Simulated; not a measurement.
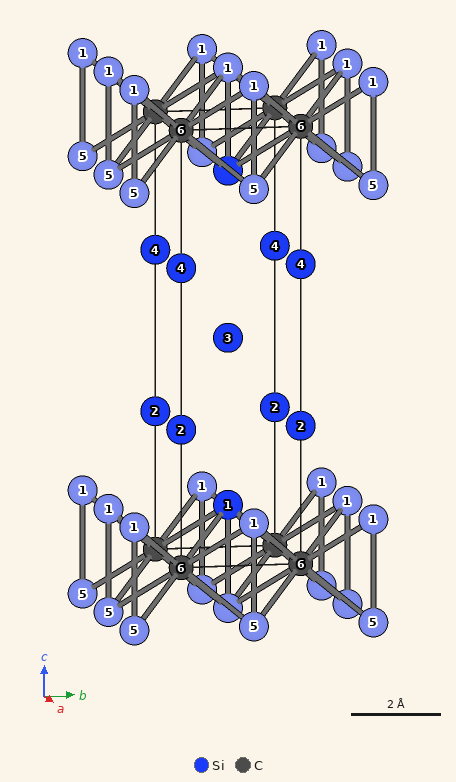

The structure as given in the input (ball-and-stick view of the cell of the calculation, seen slightly off an axis; neighbours outside the cell are drawn fainter; atoms are numbered from 1 in the order of the input). An atom can appear more than once, as a periodic image.

Single-point calculation, with input and output: Si$_{5}$C

The run: single-point calculation of Si$_{5}$C (P4/mmm, 6 atoms in the cell). Method and program: DFT, PBE, plane waves, PAW, no spin polarisation.

The structure was made by a generator, so it may or may not be a known phase. Figures and captions count atoms from 1; the log counts them from 0 in places.

**Output**
```
Engine: dft, x86_64-unknown-linux-gnu
Pseudopotentials: kind: paw
Pseudopotential: Si, paw, valence charge 4, recommended cutoff 420 eV (normal), Si.paw
Pseudopotential: C, paw, valence charge 4, recommended cutoff 420 eV (normal), C.paw
Functional definition: PBE
  parameter kappa = 0.804
  parameter beta = 0.06672455060314922
  exchange = pbe_x(kappa = kappa, mu = beta*pi^2/3)
  correlation = pbe_c(beta = beta)
Crystal: 6 atoms, lattice volume = 75.867 Å³
Basis set: ecut = 700 eV, 3191 PW (Γ), exchange–correlation on 48×48×180 points (8 copies of the dense FFT grid, shifted against one another)
Bands: 18, of which v1, the nominal top of the filled ones, is band 12 counted from 1 (11 counted from 0)
Symmetry: 16 space group operations
Space group: P4/mmm (ITA 123), of the structure as read, at distance tolerance 4.2e-5 Å
k-points: 108 of 784
Non-local potential: Si, projectors of the file, l = 0: 2, l = 1: 2, l = 2: 2
Non-local potential: C, projectors of the file, l = 0: 2, l = 1: 2, l = 2: 1
PAW form: soft (Blöchl's): semilocal exchange-correlation on the pseudo side does not see the compensation charge
PAW one-centre angular grid: Si, 110 points (default); XC on 64 Gauss nodes
PAW one-centre angular grid: C, 110 points (default); XC on 64 Gauss nodes
Initial density: superposition of atomic densities (neutral atoms: chi_scale 0, normalization atom), corrected by the library's trained network
Initial wavefunctions: pseudopotential atomic-orbital guess
Functional: x = pbe(κ = 0.804, μ = 0.2195149727645171), c = pbe(β = 0.06672455060314922)
SCF iter   1: F=—  HF=-3424.497042 eV  |F-HF|=—  |Δ(HF+E_count)|=         —  Δρ=5.04e-3  dr2=2.25e-1  ethr=1.77e-3  ⟨swp⟩=6.2  Hψ=26211  notcnv=0  defer=109
automatic band count: the SCF goes on with 24 bands, as 18 were too few: the levels above may hold too much charge
preconditioner: auto → none  [metal: Δε(μ)=0.007 eV  Ē_g=10.745 eV  σ=0.100 eV  W_gap=0.04  n_scr=6 (ndim 8)  ℏωp=20.9 eV  f_vac=0.000  D(μ)=3.11/eV (n_scr^D=28)  sad-step TF]
SCF iter   2: F=—  HF=-3424.495944 eV  |F-HF|=—  |Δ(HF+E_count)|=   1.10e-3  Δρ=4.89e-3  dr2=2.16e-1  ethr=9.37e-4  ⟨swp⟩=1.0  Hψ=3456  notcnv=0  defer=148
SCF iter   3: F=—  HF=-3424.484864 eV  |F-HF|=—  |Δ(HF+E_count)|=   1.11e-2  Δρ=1.80e-3  dr2=2.28e-2  ethr=9.01e-4  ⟨swp⟩=1.6  Hψ=2153  notcnv=0  defer=148
SCF iter   4: F=—  HF=-3424.483021 eV  |F-HF|=—  |Δ(HF+E_count)|=   1.84e-3  Δρ=5.72e-4  dr2=5.01e-4  ethr=9.48e-5  ⟨swp⟩=1.0  Hψ=3126  notcnv=0  defer=170
SCF iter   5: F=—  HF=-3424.482932 eV  |F-HF|=—  |Δ(HF+E_count)|=   8.93e-5  Δρ=2.01e-4  dr2=6.83e-5  ethr=2.09e-6  ⟨swp⟩=2.4  Hψ=3075  notcnv=0  defer=170
SCF iter   6: F=—  HF=-3424.482933 eV  |F-HF|=—  |Δ(HF+E_count)|=   1.29e-6  Δρ=7.71e-5  dr2=7.14e-6  ethr=2.85e-7  ⟨swp⟩=1.1  Hψ=2276  notcnv=0  defer=179
SCF iter   7: F=—  HF=-3424.482933 eV  |F-HF|=—  |Δ(HF+E_count)|=   1.19e-7  Δρ=1.44e-5  dr2=2.23e-7  ethr=2.98e-8  ⟨swp⟩=1.7  Hψ=2554  notcnv=0  defer=179
SCF iter   8: F=-3424.482933 eV  HF=-3424.482933 eV  |F-HF|=8.73e-11  |Δ(HF+E_count)|=   1.56e-8  Δρ=1.40e-6  dr2=1.03e-9  ethr=4.17e-10  ⟨swp⟩=9.1  Hψ=12598  notcnv=0
SCF 1 converged in 8 iterations: F = -3424.482933 eV  dr2 = 1.03e-9
  greatest PAW one-centre occupation: 0.684 electrons in one spin orbital (limit 2), on the Si atom at site 3 (counted from 0), in its partial waves of l = 0
SCF converged after 8 iterations
Free energy (F): -3424.482933 eV
Harris-Foulkes:  -3424.482933 eV  (|F-HF|=8.73e-11)
Internal energy: -3424.468515 eV  (E = F + TS)
E sigma→0 (E₀):  -3424.475724 eV
Entropy (-TS):   -0.014418 eV (-2.403 meV/atom)
Fermi energy:    11.262710 eV
--- Per-component energies (eV) ---
  E_band       = 125.308546
  E_kinetic    = 293.378568
  E_local      = -148.436100  (includes V_loc(G=0)·N_el)
  E_nonlocal   = 153.048459
  E_hartree    = 70.950847
  E_xc         = -328.866463
  E_vxc        = -299.791740  (∫ρ·V_xc dr)
  E_paw        = -2658.844456  (= ΣΔE_a)
  E_vpaw       = -14.792178  (= ΣTr[D̂ρ^β])
  E_aug_tail   = 0.000005  (compensation charges beyond the density's cutoff)
  E_ewald      = -805.699375
  E_smearing   = -0.014418  (= −TS)
  E_closure    = -0.000000  (closes the sum)
  Σ components = -3424.482933   (vs F -3424.482933, Δ=0.00e0)
--- Forces (eV/Å), atoms counted from 1 ---
  atom   1  Si     0.00000000     0.00000000     0.00876242
  atom   2  Si     0.00000000     0.00000000     0.00063253
  atom   3  Si    -0.00000000     0.00000000     0.00000000
  atom   4  Si     0.00000000     0.00000000    -0.00063253
  atom   5  Si     0.00000000     0.00000000    -0.00876242
  atom   6  C      0.00000000     0.00000000     0.00000000
  max |Σ_I F_I| component: 2.16e-32 eV/Å
--- Stress (GPa, compression-positive) ---
        0.028612       0.000000       0.000000
        0.000000       0.028612       0.000000
        0.000000       0.000000      -0.028144
  P = ⅓ Tr σ = 0.0097 GPa (0.097 kbar)
--- Band table (eV; the first three rows and the last of 108) ---
  k-point 0: bands = ["-5.0346", "-2.6790", "-1.8215", "1.7950", "1.8504", "7.8961", "9.2004", "9.9481", "9.9481", "12.6826", "14.4597", "14.4597", "15.4145", "15.4226", "15.4782", "15.4782", "16.7323", "16.9741", "17.9059", "18.1332", "18.1332", "18.3441", "18.7949", "18.7949"]
  k-point 1: bands = ["-5.0271", "-2.8519", "-1.4139", "0.5634", "3.2563", "6.5652", "9.9483", "9.9483", "10.5945", "12.6551", "14.3942", "14.3942", "14.7189", "15.5030", "15.7048", "15.7048", "16.2217", "17.4311", "17.4311", "17.6549", "17.7910", "18.0860", "19.6343", "19.6343"]
  k-point 2: bands = ["-5.0195", "-2.9708", "-0.7447", "-0.3347", "4.6981", "5.0104", "9.9485", "9.9485", "12.1421", "12.3102", "13.7240", "14.3408", "14.3408", "15.7238", "15.8264", "16.0231", "16.0231", "16.9045", "16.9045", "17.5505", "18.2583", "18.5602", "18.6381", "19.4449"]
  k-point 107: bands = ["2.0338", "3.9410", "3.9410", "5.1221", "6.0150", "6.0150", "6.5439", "6.8724", "8.0793", "8.0793", "8.2120", "8.4544", "8.7743", "8.7743", "9.2773", "9.4824", "12.5904", "13.3015", "13.5477", "13.6662", "13.6662", "13.7146", "13.7146", "16.5460"]
```

This output came from the following input.

**Input file**
```yaml
crystal:
  lattice:
    - [2.7568976129, 0.0, 0.0]
    - [0.0, 2.7568976129, 0.0]
    - [0.0, 0.0, 9.9818885455]
  atoms:
    - { symbol: Si, position: [0.5, 0.5, 0.1179219006] }
    - { symbol: Si, position: [0.0, 0.0, 0.3153108489] }
    - { symbol: Si, position: [0.5, 0.5, 0.5] }
    - { symbol: Si, position: [0.0, 0.0, 0.6846891511] }
    - { symbol: Si, position: [0.5, 0.5, 0.8820780994] }
    - { symbol: C, position: [0.0, 0.0, 0.0] }
basis:
  ecutwfc: "700 eV"
kpoints:
  mp_grid: { grid: [14, 14, 4] }
hamiltonian:
  xc: pbe
scf:
  occupations: { method: gaussian, width: 0.1 }
output:
  forces: true
  eigenvalues: true
  stress: true
```

Run as:
```bash
dft run input.yaml --threads 1 --pin off --max-ram 2560MiB --backend cpu --events-out ev --progress --plain --runs-dir out
```

**Results in brief**

```csv
quantity,value
outcome,converged
space group (tolerance 0.01 Å),P4/mmm (123)
electrons treated,24
free energy,−3424.4829 eV
Fermi energy,11.263 eV
gap on the k-point mesh,none (metallic)
pressure,0.01 GPa
largest force (length of the vector),0.009 eV/Å
hardware,"1 thread of Intel Xeon @ 2.50GHz (Skylake/Cascade Lake), 189 GiB of memory available, shared host"
wall time,48 s
peak memory,0.61 GiB
```

**Notes**

Settings noted for this run: basis.ecutwfc set to 700 eV (from 420).
